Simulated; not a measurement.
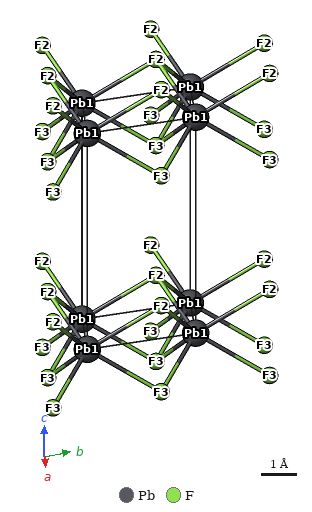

This is the input geometry for a relaxation of a crystal of PbF₂ (built on the MoS2-187 type type). Style: ball-and-stick. Shown: the cell of the calculation, from a free direction.

The calculation used DFT, r2SCAN+rVV10, plane waves, PAW.

Input
```yaml
crystal:
  lattice:
    - [3.676388852, 4.8e-09, 0.0]
    - [-1.8381944301, 3.1838461376, 0.0]
    - [0.0, 0.0, 6.3678708632]
  atoms:
    - { symbol: Pb, position: [0.0, 0.0, 0.0] }
    - { symbol: F, position: [0.3333333333, 0.6666666667, 0.1993869286] }
    - { symbol: F, position: [0.3333333333, 0.6666666667, 0.8006130714] }
kpoints:
  mp_grid: { grid: [12, 12, 4] }
hamiltonian:
  xc: r2scan
  dispersion: rvv10
scf:
  occupations: { method: fermi_dirac, width: 0.03 }
relax:
  f_tol: 0.01
  cell: {}
  max_steps: 120
```

Launched with:
```bash
dft run input.yaml --threads 2 --pin off --max-ram 2211MiB --backend cpu --events-out ev --progress --plain --runs-dir out
```

### Where does the relaxation end?

After 5 accepted moves (7 points after the start) the energy has fallen by 18.9 meV per cell of the calculation. Largest force component: 0.012 eV/Å at the start, 0.0008 eV/Å at the end. The pressure goes from −0.08 to 0.02 GPa. The line search rejected the trial step at point 4 of the run, counted from 0. At 1 point the geometry stayed and the basis and grid were re-selected for the new cell (energy shift of 4.2 meV per cell of the calculation at most each time). The largest moves relative to the cell, 0.15 Å, are those of F2 and F3. F2 goes along +c. Pb stays in place. The volume changes by −12.3 %, with a = b 3.676 → 3.673 Å (−0.1 %), c 6.368 → 5.593 Å (−12.2 %). The space group stays P-6m2 (No. 187).

The structure at the end:

```
CELL_PARAMETERS angstrom
3.67302 0.00000 0.00000
-1.83651 3.18093 0.00000
0.00000 0.00000 5.59267
ATOMIC_POSITIONS crystal
Pb 0.00000 0.00000 0.00000
F 0.33333 0.66667 0.22697
F 0.33333 0.66667 0.77303
```

The end point in the same view:

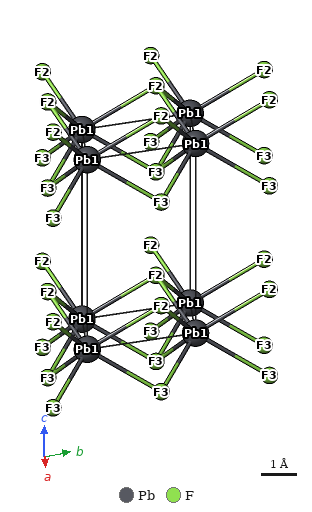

Time and hardware: the r2SCAN+rVV10 relaxation behind this (3 atoms in its input) needed 80 s (wall time) on 2 threads of Intel Xeon Platinum 8375C (Ice Lake), with a peak memory of 0.7 GiB. The host was shared, and the program was a development build.
